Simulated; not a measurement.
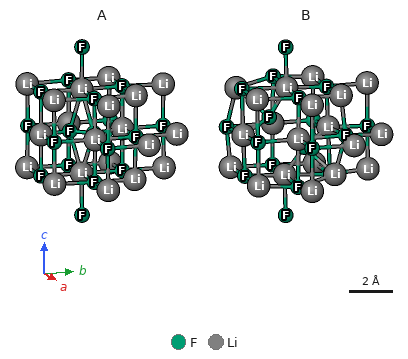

Two geometries of a defect cell of composition F₃₃Li₃₂ (cell charge −1), drawn at one scale. One is the start of a relaxation, the other its converged end. Style: ball-and-stick. Shown: the atoms within 4.2 Å of the atom that moves most (axes of the cell of the calculation (origin shifted)), slightly off an axis.

Level of theory: DFT, PBEsol, PAW, plane waves. (plane-wave cutoff 420 eV; k-point mesh 1 × 1 × 1; mesh shifted by (0.25, 0.25, 0.25); no spin polarisation; atoms relaxed in a fixed cell; force threshold 0.03 eV/Å; at most 80 steps)

Which of the two is the end point?

Structure B is the relaxed one. The energy falls by 15.074 eV per cell of the calculation in 7 geometry steps. The largest force component goes from 31 to 0.013 eV/Å. The atom that moves furthest is an F atom (0.71 Å along [1 1 −3]). Largest moves by element: F 0.71 Å, Li 0.29 Å. The cell doesn't change. Among the contacts that change: F–F 1.245 → 2.217 Å, F–Li 2.928 → 1.980 Å, F–Li 3.009 → 2.127 Å, F–Li 2.126 → 2.897 Å. New near contacts form, among them: F–Li (2.93 → 1.98 Å), F–Li (3.01 → 2.13 Å). Near contacts open, among them: F–F (1.24 → 2.22 Å), F–Li (2.05 → 2.79 Å), F–Li (2.13 → 2.90 Å). Among the angles between lasting bonds that change: F–Li–F 165.6° → 141.9°, F–Li–F 164.7° → 141.8°, Li–F–Li 178.7° → 156.5°. The run took 5.8 s on 1 × NVIDIA GB300 Max-Q with 8 threads of Arm Neoverse-V2, peak memory 1.7 GiB.

Limits of the set-up: the periodic images lie only 8.0 Å apart, so the values are limited by the cell's size; the cell is charged, on a uniform background, and energies carry no finite-size correction.
